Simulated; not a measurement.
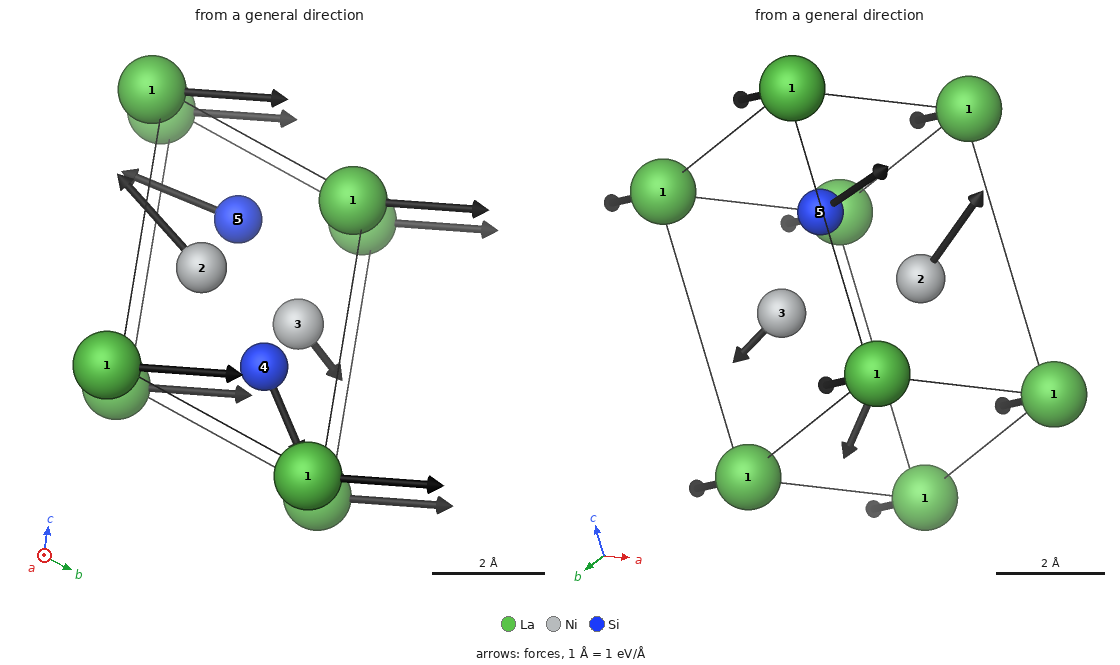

A spheres-only rendering, viewed from two general directions. The frame is the cell (the run's own, in a reduced setting); atoms at its boundary are shown with their periodic copies. The arrows are the computed forces on the atoms.

System: LaSi2Ni2. Computed with an electronic-structure code, DFT PBE, scalar-relativistic, plane waves, PAW. Settings: a kinetic-energy cutoff of 420 eV, k-points about 0.21 Å⁻¹ apart, Gaussian smearing of 0.05 eV, collinear spins.

**Would an optimiser stop at this geometry?**

No. The atoms still feel forces of up to about 2 eV/Å, far above a usual threshold of 0.01 to 0.03 eV/Å.

**How large is the mean force on each element?**

Mean magnitudes: about La 2 eV/Å, Si 1.6 eV/Å, Ni 1.4 eV/Å.

It goes back to a structure type known for this compound. The cell was then strained or its atoms displaced on purpose. It was run through an electronic-structure code as a DFT input.

Cost: the PBE single point behind this (5 atoms in its input) needed 3.1 min (wall time) on 4 threads of Arm Neoverse V1, with a peak memory of 2 GiB. The host was shared, so the time is rough. The program was a development build.
